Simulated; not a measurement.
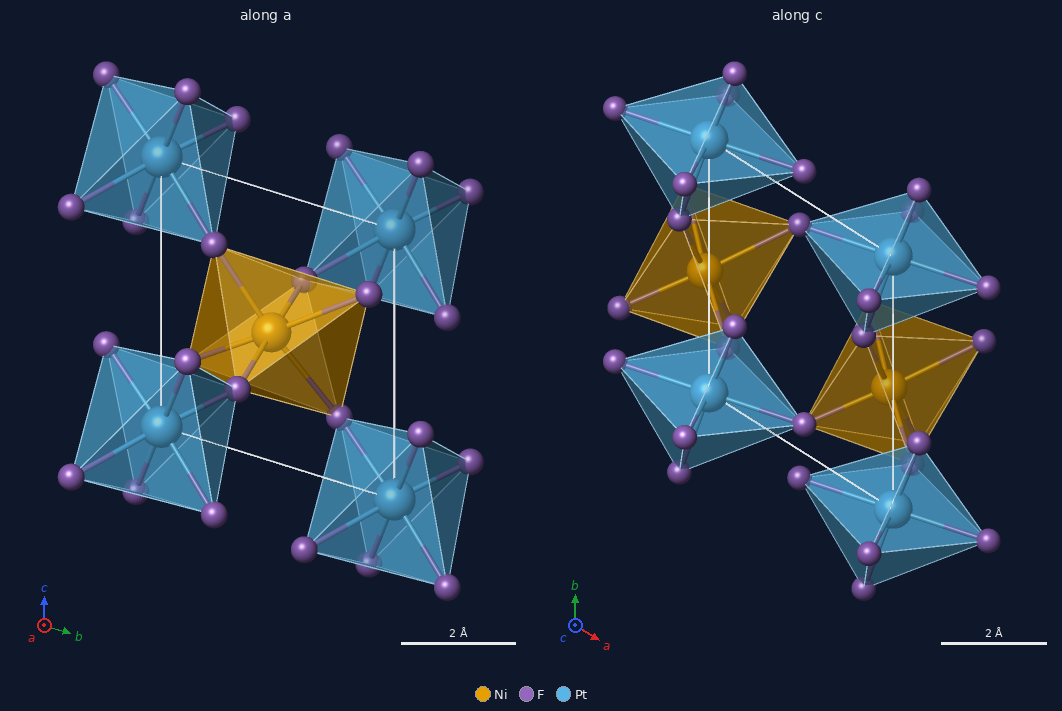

Polyhedral drawing of the structure, looking along the a axis and along the c axis. The parallelepiped is the unit cell. Some neighbours outside the box are added.

NiPtF$_{6}$, a = 4.57 Å, b = 4.85 Å, c = 5.19 Å, α = 92.87°, β = 114.08°, γ = 117.79°.

Setup: unnamed code, DFT, PAW plane waves, PBE+U; an energy cutoff of 420 eV, k-points about 0.35 Å⁻¹ apart, Gaussian smearing of 0.037 eV, U = 6.44 eV and J = 0.44 eV on Ni d, collinear spins. The state is ferromagnetic, in a cell of 8 atoms.

### What does the calculation say: metal or gapped?

A semiconductor at this level, with a gap of 2.01 eV on the k-mesh (the true edges may lie between mesh points, so the gap can be somewhat smaller).

### How far is the cell from zero pressure?

The computed pressure is 42.7 GPa (compressed: it would expand). The stress isn't hydrostatic: its largest component is 55.6 GPa in size.

Note that this is a known structure type with the cell strained and the atoms shaken on purpose, and that it hasn't been relaxed. The program was used for an electronic-structure calculation on it.

At this level of theory the cell isn't at rest (compressed, at 43 GPa and force components up to 15.6 eV/Å), so its distances can differ from those at equilibrium, the more so the softer the solid, and its magnetic state may change on relaxation.

Timing: the run behind this (8 atoms in its input) took 71 s of wall time on one thread of Arm Neoverse V2. Command: `dft run input.yaml --threads 1 --pin off --max-ram 2560MiB --backend cpu --events-out ev --progress --plain --runs-dir out`. The host was shared, so the time is rough. The program was a development build.
